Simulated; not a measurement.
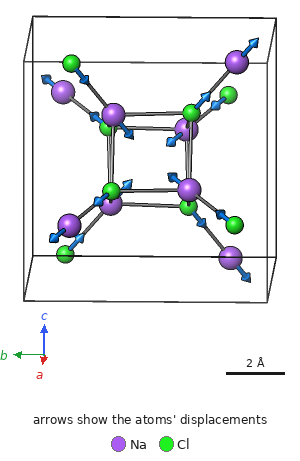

Phonons of a crystal of NaCl (a generated structure), at the zone centre. The optical levels lie at 70 (×3), 77 (×2), 130, 143 (×3), 145 (×3), 149 (×2), 185 (×3), 217 (×3), 247 cm⁻¹. One mode is drawn. The blue arrows are the displacements of the atoms (eigenvector over the root of the mass), of arbitrary overall length and sign. A ball-and-stick model of the conventional cell (2 times the calculation's cell), seen from a free direction. Lengths and directions refer to the drawn axes.

The calculation used DFT PBE, scalar-relativistic, plane waves, PAW. (plane-wave cutoff 420 eV; k-point mesh 4 × 4 × 4; occupations fixed; no spin polarisation)

Frequencies are those without the non-analytic (LO–TO) term.

Question: To which level does it belong?

Answer: The level at 130 cm⁻¹. This is the A₁ mode, optical level 3 of 9, counted from below, Raman-active by symmetry. Atoms of one kind move against one another, with no net shift of any sublattice; it mainly bends the Cl–Na bonds; the kinetic energy is shared as Cl 57 %, Na 43 %.

Cost: the PBE phonon run behind this needed 3.7 min of wall time on one thread of Arm Neoverse V1, with a peak memory of 1.4 GiB. Command: `dft run input.yaml --threads 1 --pin off --max-ram 2560MiB --backend cpu --events-out ev --progress --plain --runs-dir out`. The host was shared, so the time is rough. The program was a development build.
